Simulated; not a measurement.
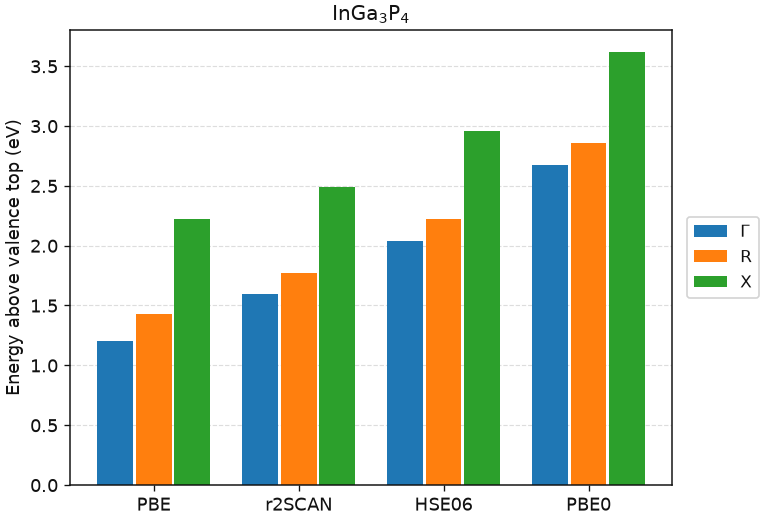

Lowest conduction level at each named k point, counted from the valence-band top at Γ, by several methods on one cell of InGa₃P₄ (ordered alloy on zincblende lattice), space group P-43m, 8 atoms in the cell, relaxed with r2SCAN; cubic a = 5.566 Å. All runs are without spin-orbit coupling and carry no moments.

Q: Does PBE0 shift these levels rigidly from PBE?

A: The shifts are +1.47 eV at Γ, +1.43 eV at R and +1.40 eV at X, and at points that aren't plotted +1.52 eV (M): over the named points that both runs hold, a spread of 0.12 eV on a mean of 1.46 eV, so one shift describes them well.

Q: How do the methods rank at Γ?

A: From low to high: PBE 1.20, r2SCAN 1.60, HSE06 2.04, PBE0 2.67 eV.

Q: Do the methods agree on which of these conduction levels is lowest?

A: Yes: all put it at Γ.

```
method  program  Γ (eV)  R (eV)  X (eV)
   PBE  unnamed    1.20    1.43    2.22
r2SCAN  unnamed    1.60    1.77    2.49
 HSE06  unnamed    2.04    2.22    2.96
  PBE0  unnamed    2.67    2.86    3.62
```

Settings. PBE: built-in PAW set, 6×6×6 k mesh, 420 eV cutoff, Fermi-Dirac smearing of 0.02 eV. r2SCAN: built-in PAW set, 6×6×6 k mesh, 500 eV cutoff, fixed occupations. HSE06: built-in PAW set, 4×4×4 k mesh, 420 eV cutoff, fixed occupations. PBE0: built-in PAW set, 4×4×4 k mesh, 420 eV cutoff, fixed occupations.

Spin-orbit coupling is left out, which matters for In. The cell was built by a generator and needn't be a form met in nature. r2SCAN, HSE06 and PBE0: the PAW data sets were made with another functional. LDA, GGA and most meta-GGA functionals understate gaps.

Wall time of the runs with 8 atoms in the input: r2SCAN single point, 13 s; PBE band structure, 13 s; PBE0 single point, 1.9 min; HSE06 single point, 2 min. They ran on 4 threads of Arm Neoverse V1. Launch command: `dft run input.yaml --threads 4 --pin off --max-ram 6451MiB --backend cpu --events-out ev --progress --plain --runs-dir out`. This isn't a like-for-like benchmark. The hosts were shared with other jobs. The program was a development build.
